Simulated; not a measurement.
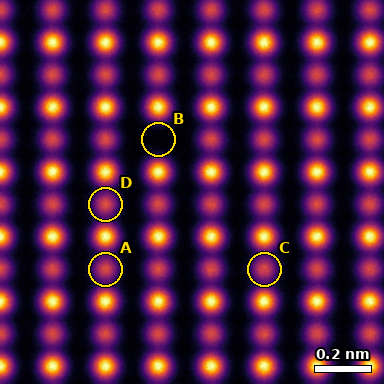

Dark-field STEM-like image of Co (P6/mmm, No. 191) along [210]. Simulation: incoherent imaging, intensity Z^1.8 per atom, probe width 0.67 Å, thin sample. The display is stretched by a gamma of 0.8; percentages refer to the linear signal. Shot noise was added.

The sample is 1 repeat (6.7 Å) thick. One point defect was put into the perfect crystal, without relaxing the atoms around it. Brightness is counted from the darkest point of the image. Host structure: the end point of a relaxation with DFT, PBEsol, plane waves (420 eV) with PAW, scalar-relativistic; the starting structure was generated, so it need not be a known form of this composition.

**Which ringed column holds the defect, and does it scatter more or less than its equals?**

B; it scatters less. The column holds 1 atom (Co) through the sample, and one Co atom is missing, so its peak vanishes.

Timing: the PBEsol relaxation behind this (3 atoms in its input) took 14 s (wall time) on 2 threads of Arm Neoverse V1. The host was shared with other jobs. The program was a development build.
